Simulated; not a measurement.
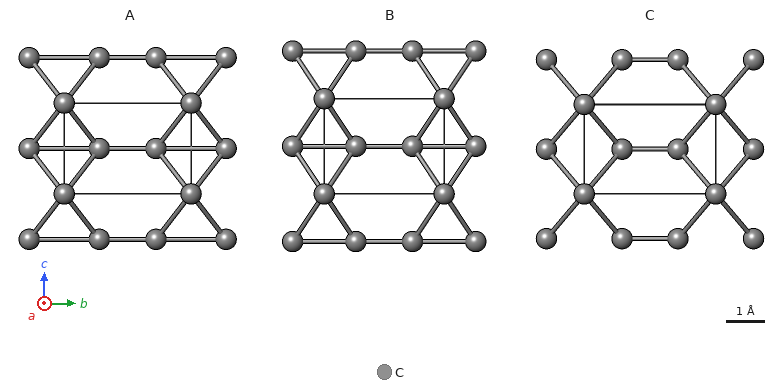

3 geometries from one relaxation of solid C (a generated structure, set up in P4_2/mmc) (coarse preliminary run), in shuffled order. A ball-and-stick model of the cell of the calculation, seen along the a axis.

Computed with DFT PBE, scalar-relativistic, plane waves, PAW. Set-up: plane-wave cutoff 420 eV; k-point mesh 6 × 6 × 6; occupations gaussian; smearing width 0.1 eV; no spin polarisation; cell and atoms relaxed; force threshold 0.04 eV/Å; at most 70 steps.

> Order the frames from highest to lowest energy.

B, A, C. They are steps 0, 2, 10, at +1.899 eV per cell of the calculation, +0.343 eV per cell of the calculation relative to the last. The largest moves relative to the cell, 0.082 Å, are those of C atoms. Cell: a = b 3.154 → 3.460 Å (+9.7 %), c 2.506 → 2.354 Å (−6.1 %). Volume +13.0 %. Among the contacts that change: C–C 1.665 → 1.991 Å, C–C 1.719 → 1.835 Å, C–C 1.489 → 1.469 Å. Bond angles that change, for instance: C–C–C 93.6° → 79.8°, C–C–C 122.1° → 114.3°, C–C–C 57.9° → 65.7°. The space group stays P4_2/mmc (No. 131). The energy falls by 1.899 eV per cell of the calculation in 8 accepted moves (10 points after the start). The largest force component goes from 3 to 0.00027 eV/Å. The pressure goes from 44.87 to −0.12 GPa. At 2 points the geometry stayed and the basis and grid were re-selected for the new cell (energy shift of 40.9 meV per cell of the calculation at most each time). Cost: 23 s on 1 thread of Intel(R) Xeon(R) Processor @ 2.50GHz (Skylake/Cascade Lake), on a shared host, peak memory 0.31 GiB.

Limits of the set-up: the k-point mesh may be coarse for a cell with partly filled bands; without a dispersion correction the spacing of layers or molecules that only dispersion holds together is unreliable.
